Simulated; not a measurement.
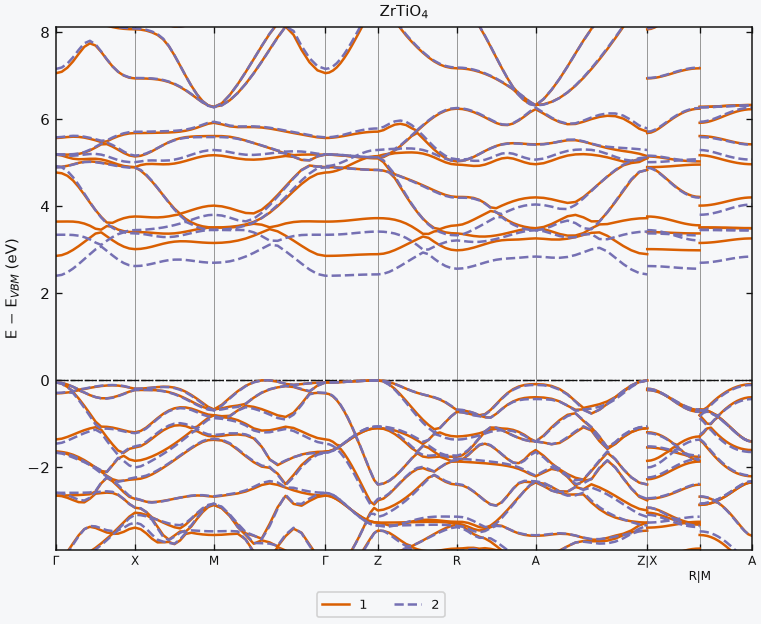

Band structures of ZrTiO₄, space group P-4m2 (No. 115), 6 atoms in the cell, by two methods on the same cell. Each is counted from its own valence-band top.

Question: Which curve is which? The methods: PBE, PBE+U (4 eV).

Answer: 1 is PBE+U (4 eV); 2 is PBE. PBE+U (4 eV) gives a gap of 2.86 eV along the path and PBE gives a gap of 2.40 eV along the path.

Settings. PBE+U (4 eV): DFT PBE+U, scalar-relativistic, plane waves, PAW, Ueff = 4 eV on Ti d, no spin polarisation, 8×8×6 k mesh, 420 eV cutoff, Gaussian smearing of 0.02 eV. PBE: DFT PBE, scalar-relativistic, plane waves, PAW, no spin polarisation, 8×8×6 k mesh, 420 eV cutoff, Gaussian smearing of 0.02 eV.

The structure is an invented one, so it need not be a known or stable phase.

Time and hardware: of two timed runs behind this (inputs of 6 atoms), the shorter took 66 s of wall time and the longer 70 s, on one thread of Intel Xeon Platinum 8488C (Sapphire Rapids). The hosts were shared with other jobs. The program was a development build.
